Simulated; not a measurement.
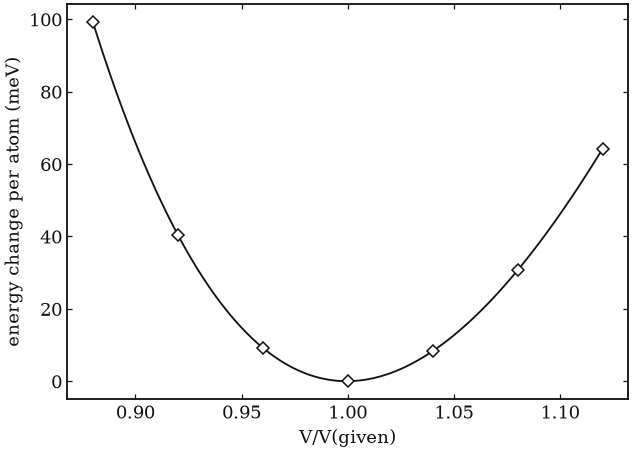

The picture above shows the energy change per atom against V/V(given).

Calculation: plane-wave DFT, scalar-relativistic PAW made under PBE with cores redone for the functional, no dispersion; the given relaxed cell is scaled uniformly, energy at zero smearing counts from the unscaled cell, pressure at the given Fermi-Dirac smearing is positive in compression. Level: PBEsol, no spin polarisation.

**For which of these solids was it computed?**
A. Pt, P6_3/mmc (No. 194), 15.1 Å³/atom
B. Li, Pm-3m (No. 221), 20.3 Å³/atom
C. Te, P6_3/mmc (No. 194), 30.0 Å³/atom

C, Te: energy change per atom from 0.00 meV to 99.17 meV, V0 29.97 Å³/atom, B0 58.4 GPa. The others give: Pt, energy change per atom from 0 meV to 247 meV, V0 15.07 Å³/atom, B0 285 GPa; Li, energy change per atom from 0.00 meV to 13.36 meV, V0 20.33 Å³/atom, B0 12.3 GPa.

Cost: 21 timed runs behind this (PBEsol equation of state) took 0.31 to 13 s of wall time each (median 4.4 s), on 2 threads of Arm Neoverse N1 or Arm Neoverse V2 (where recorded). Some hosts were shared, so the times are rough. The program was a development build.
